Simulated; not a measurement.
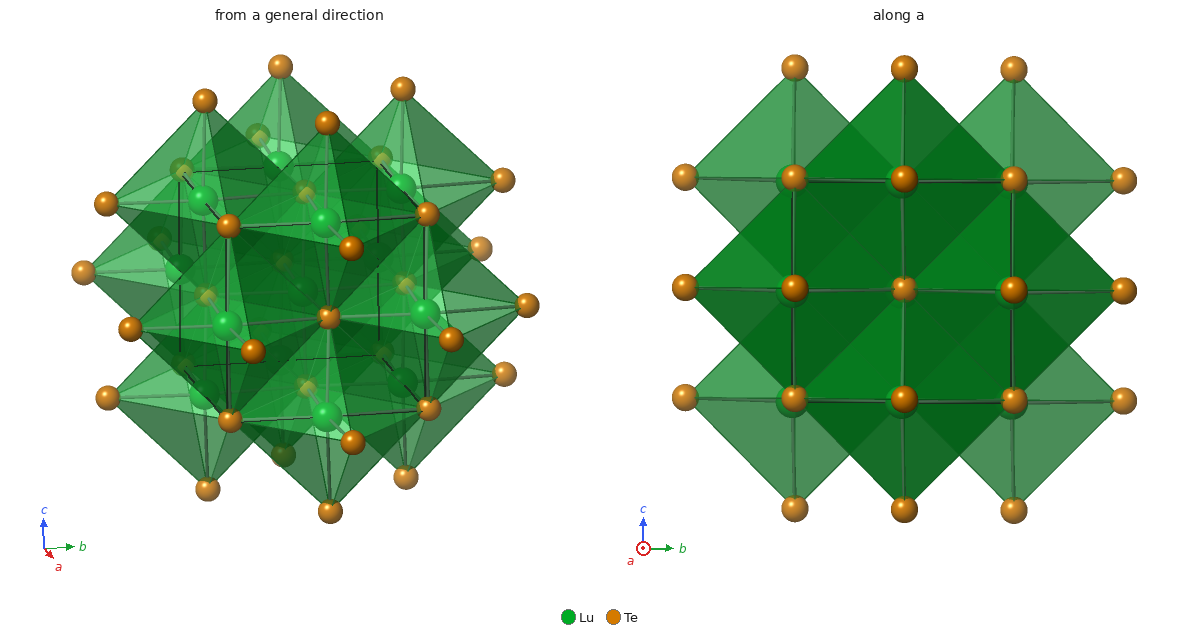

An orthographic polyhedral view of the structure, from a general direction and along the a axis. Atoms at the boundary of the drawn cell (a repeat of the simulation cell) (the box) are drawn once for each face, edge or corner they touch. Some atoms of the next cells are drawn as well.

Cell constants: a = 6.12 Å, b = 6.02 Å, c = 6.05 Å, α = 90.43°, β = 89.19°, γ = 88.27°.

The composition is LuTe.

What is Lu bonded to?

Answer. Six Te in a distorted octahedral arrangement at about 2.9 to 3.1 Å.

Is the bonded network molecular, chain-like, layered or three-dimensional?

Answer. The bonds build a three-dimensional framework.

State the type of polyhedra and their mode of sharing.

Answer. The polyhedra are LuTe6 octahedra; they share corners and edges.

The initial geometry was a structure type known for this compound. The cell was then strained or its atoms displaced on purpose. It went into a calculation with the program.

Timing: the PBE single point behind this (2 atoms in its input) needed 21 s of wall time on 2 threads of Intel Xeon 6975P-C (Granite Rapids), with a peak memory of 0.92 GiB. The host was shared, so the time is rough. The program was a development build.
